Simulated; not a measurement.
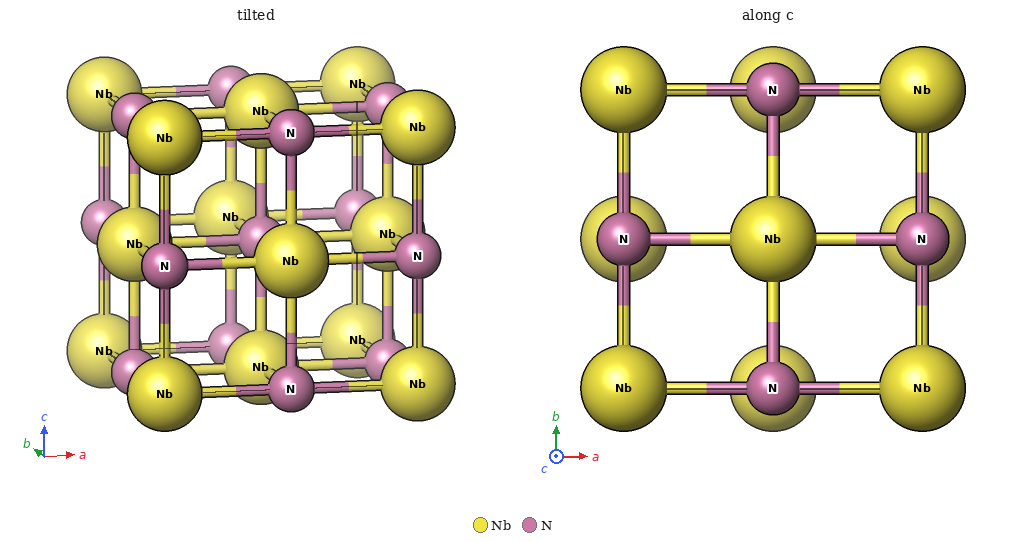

Drawn in the ball-and-stick manner and seen slightly off an axis and along the c axis. The parallelepiped is the conventional unit cell. Cell: a = 4.42 Å, b = 4.42 Å, c = 4.42 Å, α = 90.00°, β = 90.00°, γ = 90.00°.

Starting structure: a random cell made by a generator, so it need not be a real form of the compound. Earlier steps of the study may have refined or changed the cell and positions. The program was used for an electronic-structure calculation on it.

> What is this?

The material is NbN. It takes space group Fm-3m (No. 225) on a face-centred cubic lattice. The arrangement is known as rock salt (NaCl type). One cell contains 4 Nb, 4 N, 8 atoms in all. Around each Nb lie six N in an octahedral arrangement at about 2.2 Å. The N atoms are each bonded to six Nb in an octahedral arrangement at about 2.2 Å. Some metal-metal contacts may not be counted. The bonds build a three-dimensional framework.

Calculation details: DFT PBE, scalar-relativistic, plane waves, PAW; plane waves up to 420 eV, k-points about 0.11 Å⁻¹ apart, Gaussian smearing of 0.1 eV, no spin polarisation.

> What does the calculation say: metal or gapped?

No gap: in this calculation bands cross the Fermi level.

> How are the electrons shared out in a Bader analysis?

Nb +1.76 e; N -1.76 e.

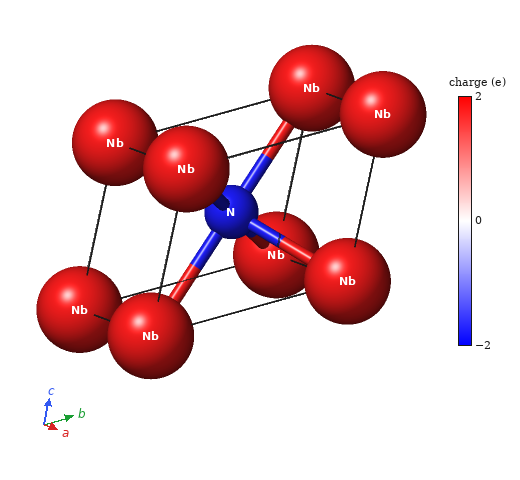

The atoms coloured by those charges. The run's cell of 2 atoms is drawn, so axes and origin can differ from the first picture.

> Do the forces and the stress vanish for this geometry?

Yes. All forces vanish to within 0.01 eV/Å. The pressure is 0.0 GPa, close to zero.

The PBE single point behind this (2 atoms in its input) took 23 s on one thread of Arm Neoverse V1, with a peak memory of 0.38 GiB. Launch command: `dft run input.yaml --threads 1 --pin off --max-ram 2560MiB --backend cpu --events-out ev --progress --plain --runs-dir out`. The host was shared, and the program was a development build.
